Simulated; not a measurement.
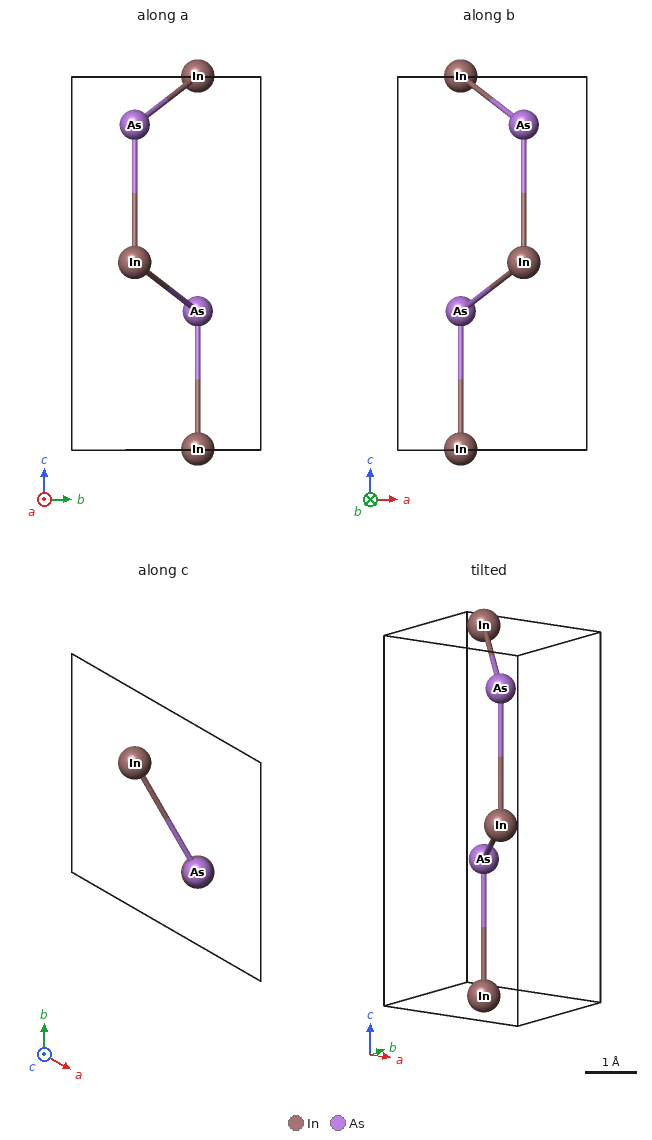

This ball-and-stick model is shown along the a axis, along the b axis, along the c axis and slightly off an axis. Atoms at the boundary of the conventional unit cell (the box) are drawn once for each face, edge or corner they touch.

Lattice parameters: a = 4.312 Å, b = 4.312 Å, c = 7.362 Å, α = 90.00°, β = 90.00°, γ = 120.00°.

Question: Give the structure in the form of a table of Wyckoff sites, with free fractional coordinates to two decimals.

Answer: Space group P6_3mc (No. 186).
```
atom  site       x       y     z
  In    2b  0.3333  0.6667  0.00
  As    2b  0.3333  0.6667  0.37
```

Starting structure: a structure type filled with these elements by a generator (whether the compound takes this form wasn't checked). The cell was then strained or its atoms displaced on purpose. It went into a calculation with the program.

Time and hardware: the PBE single point behind this (4 atoms in its input) took 7.9 s (wall time) on 2 threads of AMD EPYC 7R13 (Zen 3), with a peak memory of 0.58 GiB. The host was shared, so the time is rough. The program was a development build.
